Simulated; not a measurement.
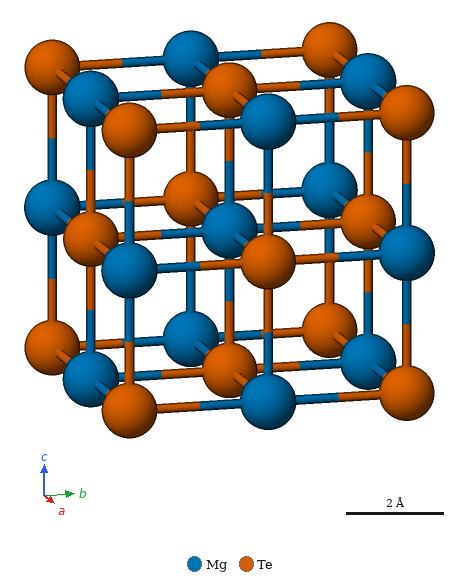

Normal modes of crystalline MgTe (a generated structure), space group Fm-3m (No. 225), at the zone centre. A ball-and-stick model of the conventional cell (4 times the calculation's cell), seen slightly off an axis. Lengths and directions refer to the drawn axes.

Level of theory: DFT PBE, scalar-relativistic, plane waves, PAW. Set-up: plane-wave cutoff 420 eV; k-point mesh 12 × 12 × 12; occupations fixed; no spin polarisation.

Frequencies are those without the non-analytic (LO–TO) term.

> Give the spectrum at this point.

The calculation's cell holds 2 atoms, so there are 3 optical modes, in 1 level. The optical modes span T₁u. No level is unstable.

| level | symmetry | frequency (cm⁻¹) | activity |
| --- | --- | --- | --- |
| 1 | T₁u | 139 | infrared-active |

The modes drawn as arrows (one member of each degenerate set):

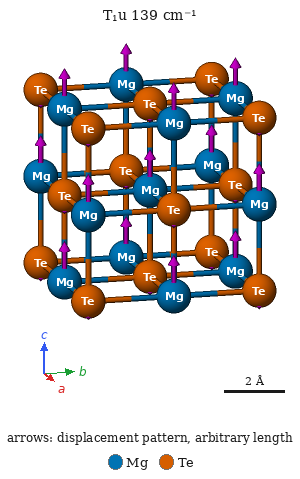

The PBE phonon run behind this took 5.7 min of wall time on one thread of Arm Neoverse V2, with a peak memory of 1.6 GiB. Command: `dft run input.yaml --threads 1 --pin off --max-ram 2560MiB --backend cpu --events-out ev --progress --plain --runs-dir out`. The host was shared, and the program was a development build.
